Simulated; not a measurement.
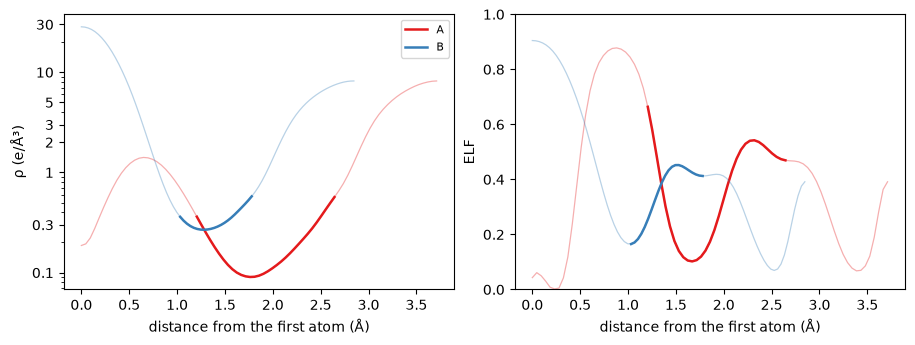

*BaMn2Bi2. Valence charge density (pseudo) and ELF along straight lines between neighbouring atoms. Thin, pale parts lie inside the atomic spheres.*

Space group I4/mmm; not relaxed (largest force 0.7 eV/Å); computed pressure about −5 GPa in this cell; spin-polarised.

Theory: DFT LDA, scalar-relativistic, plane waves, PAW.

In a PAW calculation such maps are meaningful between the atoms, not at the nuclei.

```cif
data_structure
_symmetry_space_group_name_H-M 'P 1'
_symmetry_Int_Tables_number 1
_cell_length_a 4.4902
_cell_length_b 4.4902
_cell_length_c 14.6870
_cell_angle_alpha 90.000
_cell_angle_beta 90.000
_cell_angle_gamma 90.000
_cell_volume 296.12
loop_
_atom_site_label
_atom_site_type_symbol
_atom_site_fract_x
_atom_site_fract_y
_atom_site_fract_z
_atom_site_occupancy
Ba1 Ba 0.00000 0.00000 0.00000 1
Ba2 Ba 0.50000 0.50000 0.50000 1
Mn1 Mn 0.00000 0.50000 0.25000 1
Mn2 Mn 0.50000 0.00000 0.75000 1
Mn3 Mn 0.50000 0.00000 0.25000 1
Mn4 Mn 0.00000 0.50000 0.75000 1
Bi1 Bi 0.00000 0.00000 0.36920 1
Bi2 Bi 0.50000 0.50000 0.86920 1
Bi3 Bi 0.50000 0.50000 0.13080 1
Bi4 Bi 0.00000 0.00000 0.63080 1
```

> Which curve belongs to which contact (Ba–Bi and Mn–Bi)? The first atom named is at distance zero.

Curve A: Ba–Bi (3.71 Å): the density is about 0.09 e/Å³ at the midpoint; the ELF peaks at about 0.55 in the valence shell of Bi, 1.4 Å from its nucleus, and drops to about 0.10 between the two atoms; no shared electron pair shows on this line. Curve B: Mn–Bi (2.85 Å): the density is about 0.29 e/Å³ at the midpoint; the ELF is about 0.45 at the midpoint.

The LDA single point behind this (5 atoms in its input) needed 60 s on 4 threads of Arm Neoverse V2, with a peak memory of 1.2 GiB. Command: `dft run input.yaml --threads 4 --pin off --max-ram 8192MiB --backend cpu --events-out ev --progress --plain --runs-dir out`. The host was shared with other jobs. The program was a development build.
